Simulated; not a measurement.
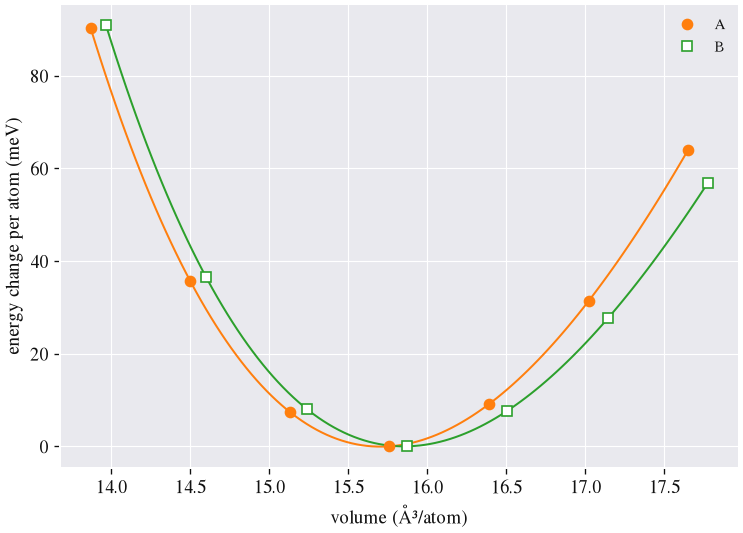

The figure compares two calculations of the energy against volume, each curve from its own zero. The first is for Ni, space group Fd-3m (No. 227).

The cell holds 2 atoms.

Method: plane-wave DFT, scalar-relativistic PAW made under PBE with cores redone for the functional, no dispersion; the given relaxed cell is scaled uniformly, energy at zero smearing counts from the unscaled cell, pressure at the given Fermi-Dirac smearing is positive in compression. Level: r2SCAN, spin-polarised. The state reached is ferromagnetic.

wave cutoff 500 eV; smearing width 0.05 eV; k mesh 12×12×12.

In the second, the level changes from r2SCAN with spin to r2SCAN without spin, each curve being scaled from that level's own relaxed cell. The second calculation uses smearing width 0.1 eV.

### Which of A and B is the second calculation, and what did the change do?

A. The equilibrium volume falls from 15.85 to 15.70 Å³/atom (−0.9 %) and the bulk modulus rises from 99.5 to 106.4 GPa (+6.9 %). The moments swell the lattice: the magnetovolume effect.

For r2SCAN with spin, limits of the calculation: search for a lower magnetic state is off.

For r2SCAN without spin, limits of the calculation: held non-magnetic: a magnetic state may lie lower.

V0 and the bulk modulus come from third-order Birch–Murnaghan fits.

Cost: 14 timed runs behind this (r2SCAN equation of state; inputs of 2 atoms) needed 8.8 to 65 s of wall time each (median 21 s), on one thread of Intel Xeon Platinum 8259CL (Skylake/Cascade Lake). Launch command: `dft run input.yaml --threads 1 --pin off --max-ram 3584MiB --backend cpu --events-out ev --progress --plain --runs-dir out`. The hosts were shared, and the program was a development build.
